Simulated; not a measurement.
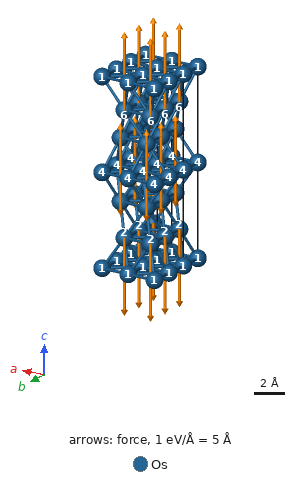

Starting geometry of solid Os (a generated structure, set up in P6_3/mmc) with the computed forces as orange arrows. A ball-and-stick model of the cell of the calculation, repeated 2 × 3 × 1 with one cell outlined, seen from a free direction.

Case: stacking ABCACB.

Level of theory: DFT PBE, scalar-relativistic, plane waves, PAW. (plane-wave cutoff 420 eV; k-point mesh 18 × 18 × 4; occupations gaussian; smearing width 0.1 eV; no spin polarisation; cell and atoms relaxed; force threshold 0.01 eV/Å; at most 45 steps)

> Is this structure relaxed? If not, where do the atoms go?

It isn't relaxed: the largest force vector, on Os atoms, is 1.07 eV/Å. The atoms end up moving mostly along the starting forces (cosine between the two patterns 1.00). Over 3 accepted moves (5 points after the start) the energy falls by 0.142 eV per cell of the calculation. The largest force component goes from 1.1 to 0.00061 eV/Å. Pressure: 1.69 GPa at the start and 0.01 GPa at the end. The line search rejected the trial step at point 1 of the run, counted from 0. The SCF was repeated once at an unchanged geometry on a basis and grid sized afresh for the cell, which shifted the energy by 0.2 meV per cell of the calculation at most. The largest moves relative to the cell, 0.051 Å, are those of Os atoms. Cell: a = b 2.753 → 2.740 Å (−0.5 %), c 13.053 → 13.239 Å (+1.4 %). Volume +0.5 %. Some distances before and after: Os–Os 2.694 → 2.798 Å, Os–Os 2.694 → 2.674 Å, Os–Os 2.753 → 2.740 Å. The space group stays P6_3/mmc (No. 194). Cost: 48 s on 1 thread of AMD EPYC 9R45 96-Core Processor (Zen 5) (shared host), peak memory 0.7 GiB.
